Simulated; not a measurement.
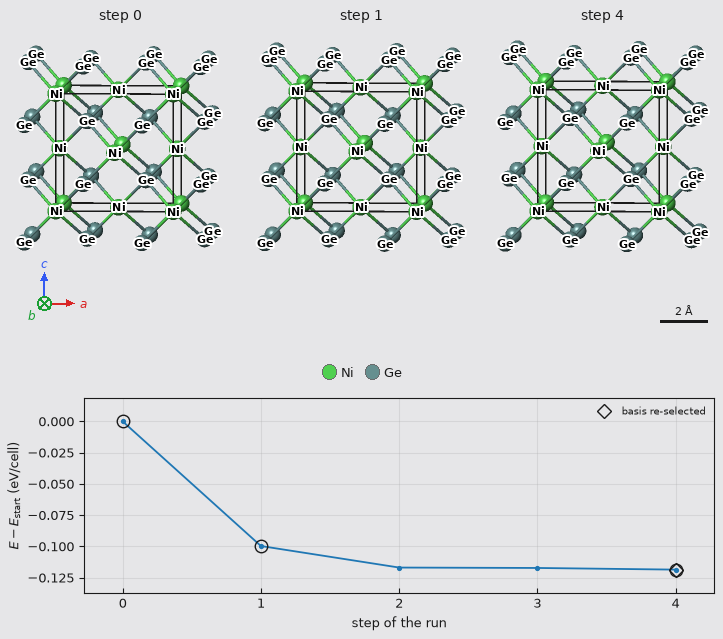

Frames of a relaxation of crystalline NiGe (built on the zinc blende type) (coarse preliminary run), marked on the history of the run. A ball-and-stick model of the conventional cell (4 times the calculation's cell), seen from a free direction. Lengths and directions refer to the drawn axes.

Computed with DFT PBEsol, scalar-relativistic, plane waves, PAW.

Input
```yaml
crystal:
  lattice:
    - [0.0, 2.5377763786, 2.5377763786]
    - [2.5377763786, 0.0, 2.5377763786]
    - [2.5377763786, 2.5377763786, 0.0]
  atoms:
    - { symbol: Ni, position: [0.0, 0.0, 0.0] }
    - { symbol: Ge, position: [0.25, 0.25, 0.25] }
basis:
  ecutwfc: 420
kpoints:
  mp_grid: { grid: [6, 6, 6] }
hamiltonian:
  xc: pbesol
scf:
  occupations: { method: gaussian, width: 0.1 }
output:
  forces: true
  stress: true
  eigenvalues: true
relax:
  adjacent_minimum: "off"
  f_tol: 0.05
  max_steps: 80
  cell: { stress_tol: 0.5 }
```

Command:
```bash
dft run input.yaml --threads 1 --pin off --max-ram 2560MiB --backend cpu --events-out ev --progress --plain --runs-dir out
```

Q: Describe the path.

A: The atoms keep their places relative to the cell (all moves are under 0.005 Å). Cell: a = b = c 5.076 → 5.245 Å (+3.3 %). Volume +10.4 %. Near-neighbour distances that change, for instance: Ni1–Ge2 2.198 → 2.271 Å. The space group stays F-43m (No. 216). The energy falls by 0.119 eV per cell of the calculation in 3 accepted moves (4 points after the start). All forces vanish by symmetry, so only the cell relaxes. The pressure goes from 12.16 to 0.10 GPa. At 1 point the geometry stayed and the basis and grid were re-selected for the new cell (energy shift of 1.3 meV per cell of the calculation at most each time). Energy changes below include the shifts from bases selected anew. From step 0 to 1: volume +6.1 %, energy −99.6 meV per cell of the calculation. From step 1 to 4: volume +4.0 %, energy −18.9 meV per cell of the calculation.

```json
{"step": "0", "E − E(0), meV/atom": "0.00", "pressure, GPa": "12.16", "volume, Å³/atom": "16.344", "note": ""}
{"step": "1", "E − E(0), meV/atom": "-49.82", "pressure, GPa": "4.26", "volume, Å³/atom": "17.347", "note": ""}
{"step": "2", "E − E(0), meV/atom": "-58.43", "pressure, GPa": "0.59", "volume, Å³/atom": "17.940", "note": ""}
{"step": "3", "E − E(0), meV/atom": "-58.59", "pressure, GPa": "0.04", "volume, Å³/atom": "18.039", "note": ""}
{"step": "4", "E − E(0), meV/atom": "-59.26", "pressure, GPa": "0.10", "volume, Å³/atom": "18.039", "note": "same geometry, new basis"}
```

Limits of the set-up: an element that often carries a moment was run without spin polarisation.

Cost: a run of the PBEsol cell relaxation behind this (2 atoms in its input) took 7 s (wall time) on one thread of Intel Xeon 6975P-C (Granite Rapids), with a peak memory of 0.38 GiB. The host was shared, and the program was a development build.
